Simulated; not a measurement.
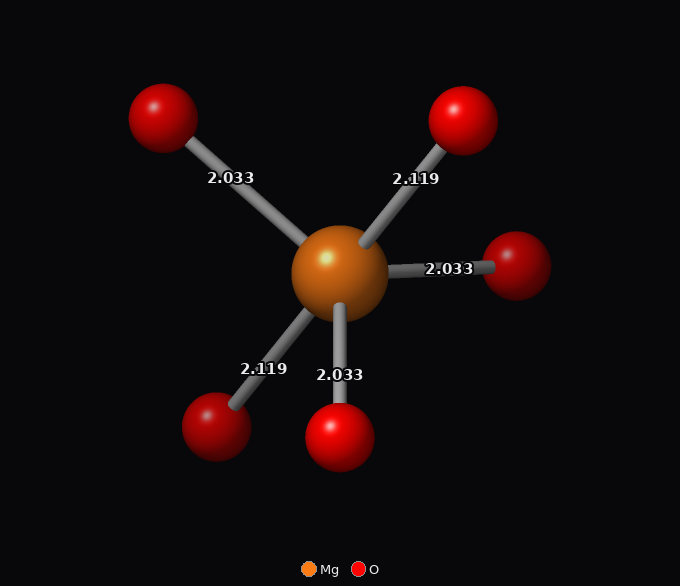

The surroundings of site Mg1 (at 0.667, 0.333, 0.750) in MgO (P6_3/mmc, No. 194), with bond lengths in Å.

Origin of the cell: coordinates from a relaxation with DFT PBE, scalar-relativistic, plane waves, PAW.

```
Mg O
1.0
     3.52092    0.00000    0.00000
    -1.76046    3.04921    0.00000
     0.00000    0.00000    4.23737
Mg O
2 2
Direct
  0.66667 0.33333 0.75000
  0.33333 0.66667 0.25000
  0.66667 0.33333 0.25000
  0.33333 0.66667 0.75000
```

Bond valence s = exp((R0 − d)/b), R0 fitted to published crystal structures with b = 0.37 Å; R0 in Å: Mg2+–O 1.677.

> Calculate the bond-valence sum of Mg1 from the bonds drawn.

3 × 0.382 + 2 × 0.303 = 1.75 v.u., against a formal valence of 2: underbonded (bonds long for this ion) by 0.25.

> And over the whole structure?

| site | x, y, z | formal valence | bond-valence sum | difference |
| --- | --- | --- | --- | --- |
| Mg1 | 0.667, 0.333, 0.750 | +2 | 1.78 | -0.22 |
| O1 | 0.667, 0.333, 0.250 | −2 | 1.78 | -0.22 |

These sums include all anions within 5 Å. The global instability index (root mean square of the differences over all atoms) is 0.22 v.u.: above 0.2, which by the usual rule of thumb marks a strained structure, or a parameter that doesn't suit the bond. Cells relaxed with PBE tend to have slightly long bonds, which would lower such sums; a cell held at other lengths needn't follow.

Cost: the PBE cell relaxation behind this (4 atoms in its input) took 8.9 s on one thread of Intel Xeon Platinum 8488C (Sapphire Rapids), with a peak memory of 0.36 GiB. Command: `dft run input.yaml --threads 1 --pin off --max-ram 2048MiB --backend cpu --events-out ev --progress --plain --runs-dir out`. The host was shared with other jobs. The program was a development build.
